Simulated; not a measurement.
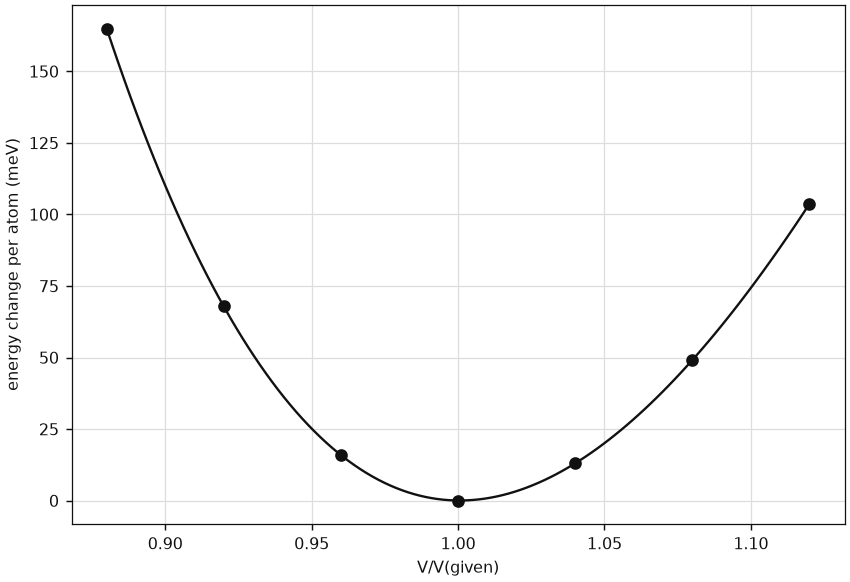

The plot gives the computed energy change per atom against V/V(given) for Mn, space group Fm-3m (No. 225).

Starting cell:
```
Mn
1.0
     0.00000    1.76302    1.76302
     1.76302    0.00000    1.76302
     1.76302    1.76302    0.00000
Mn
1
Direct
  0.00000 0.00000 0.00000
```

How it was computed, with an electronic-structure code: plane-wave DFT, scalar-relativistic PAW made under PBE with cores redone for the functional, no dispersion; the given relaxed cell is scaled uniformly, energy at zero smearing counts from the unscaled cell, pressure at the given Fermi-Dirac smearing is positive in compression. Level: RPBE, spin-polarised.

| setting | value |
| --- | --- |
| wave cutoff | 420 eV |
| smearing width | 0.05 eV |
| k mesh | 17×17×17 |

V(given) is 10.96 Å³/atom.

From this curve and the settings, what does the calculation give for the pressure and largest site moment at the same points?

The pressure falls from 45.02 GPa at V/V(given) 0.88 to −21.98 GPa at 1.12, and changes sign near 1.00. The largest site moment rises from 0.00 μB at V/V(given) 0.88 to 0.39 μB at 1.12; the moment is lost at 0.88, 0.92, 0.96 and 1.00.

| V/V(given) | pressure (GPa) | largest site moment (μB) |
| --- | --- | --- |
| 0.88 | 45.02 | 0.00 |
| 0.92 | 26.73 | 0.00 |
| 0.96 | 12.02 | 0.00 |
| 1.00 | 0.17 | 0.00 |
| 1.04 | −9.28 | 0.10 |
| 1.08 | −16.74 | 0.18 |
| 1.12 | −21.98 | 0.39 |

Caveats: search for a lower magnetic state is off.

Time and hardware: 7 timed runs behind this (RPBE equation of state) took 1.5 to 2.5 s of wall time each (median 1.8 s), on 2 threads of Intel Xeon 6975P-C (Granite Rapids). The hosts were shared with other jobs. The program was a development build.
